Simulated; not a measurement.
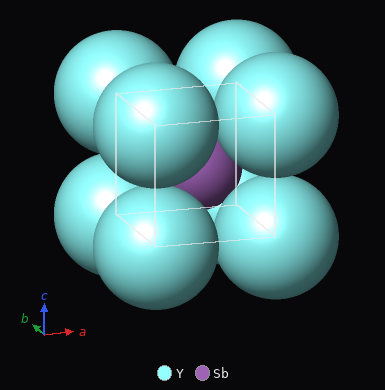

Space-filling representation of a periodic structure, projected slightly off an axis. The conventional unit cell is drawn as a box.

YSb, caesium chloride (CsCl, B2) type, space group Pm-3m (No. 221), a = 3.802 Å, b = 3.802 Å, c = 3.802 Å, α = 90.00°, β = 90.00°, γ = 90.00°. The structure comes from a structure type filled with these elements by a generator (whether the compound takes this form wasn't checked). Earlier steps of the study may have refined or changed the cell and positions. It was the input of a calculation with the program.

This one geometry was computed with an electronic-structure code (DFT, plane waves, PAW) at three levels of theory: HSE06, PBE and PBEsol. It was relaxed beforehand with r2SCAN.

**Which level gives the highest pressure at this volume, and what does that say about its equilibrium volume?**

Highest: HSE06 (-0.3 GPa) and PBE (-0.2 GPa), which points to the largest equilibrium volume. Lowest, with the smallest volume: PBEsol (-2.9 GPa). Levels within 0.5 GPa of each other can't be told apart.

**How does the band gap change with the level of theory?**

All levels give a metal.

**Collect the results in a table.**

| level | cutoff (eV) | k-mesh of the run's cell | gap (eV) | pressure (GPa) |
| --- | --- | --- | --- | --- |
| HSE06 | 420 | 4×4×4 | metal | -0.3 |
| PBE | 420 | 4×4×4 | metal | -0.2 |
| PBEsol | 420 | 4×4×4 | metal | -2.9 |

Gaps are taken on the k-mesh, the band path or extra points of each run.

Wall-clock times with 2 atoms in the input: PBE single point, 3.3 s; PBEsol single point, 5 s; HSE06 single point, 54 s. They ran on 4 threads (processor not recorded). Launch command: `dft run input.yaml --threads 4 --pin off --max-ram 3686MiB --backend cpu --events-out ev --progress --plain --runs-dir out`. The times give a sense of scale, and aren't a controlled comparison. The program was a development build.
